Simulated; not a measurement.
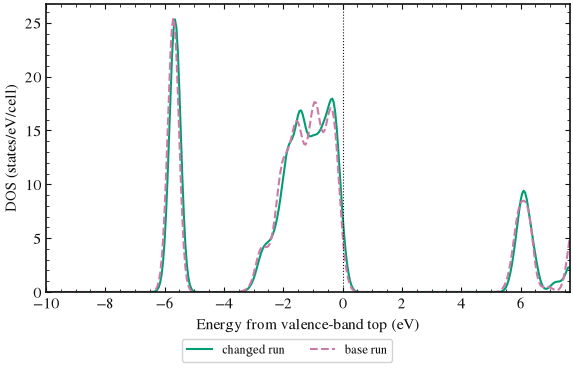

Densities of states of two runs on Cs2NaYCl6, space group Fm-3m (No. 225), 10 atoms in the cell, each from its own valence-band top, built from the levels of each run's k mesh with Gaussians 0.4 eV wide, which blur the band edges.

Base run: DFT with r2SCAN, PAW plane waves, no spin polarisation, 3×3×3 k mesh, 500 eV cutoff.

The second run changes kpoints.mp_grid.shift from [0, 0, 0] to [0.5, 0.5, 0.5], scf.occupations.method from fermi_dirac to methfessel_paxton and scf.occupations.width from the default to 0.1 eV.

Q: What do the changes do to the electronic structure?

A: The base run has a gap of 5.63 eV on its mesh; the changed run has a gap of 5.78 eV on its mesh. The shifted mesh leaves out Γ and other symmetric points, so it misses a band edge and overstates the gap. The free energy falls by 0.1 meV an atom.

On the base run: The structure was built from a prototype or by substitution, so it need not be a known phase.

Cost: of two timed runs behind this (inputs of 10 atoms), the shorter took 13 s of wall time and the longer 14 s, on one thread of AMD EPYC 7R13 (Zen 3). The hosts were shared with other jobs. The program was a development build.
